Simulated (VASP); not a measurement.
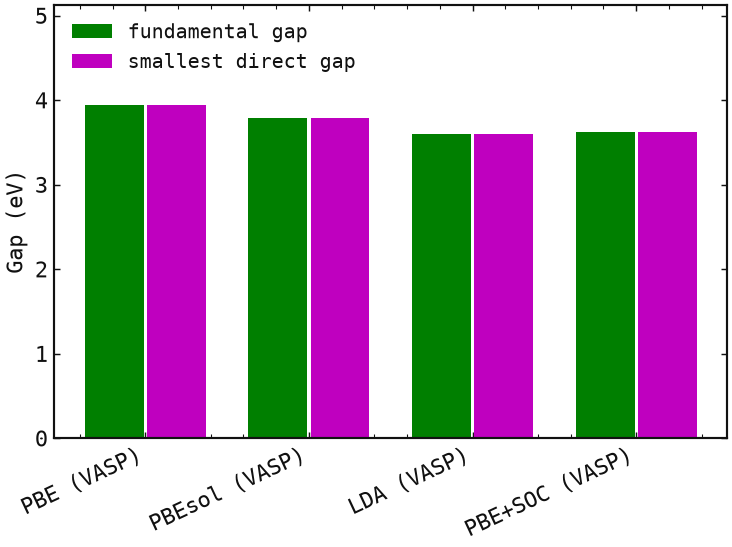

Gaps of KI, space group Fm-3m, 2 atoms in the cell, rocksalt type, at several levels of theory on one cell (VASP, plane waves and PAW; edges over the mesh and the special points).

### How does the gap depend on the level, and does its kind change?

In rising order: LDA (VASP) 3.59 eV, PBE+SOC (VASP) 3.62 eV, PBEsol (VASP) 3.79 eV and PBE (VASP) 3.94 eV. It is direct at every level.

Timing: 4 timed runs behind this (inputs of 2 atoms) took 41 s to 3.4 min of wall time each, on one MPI rank of Intel Xeon Platinum 8488C. The hosts were shared with other jobs, which can slow a run.
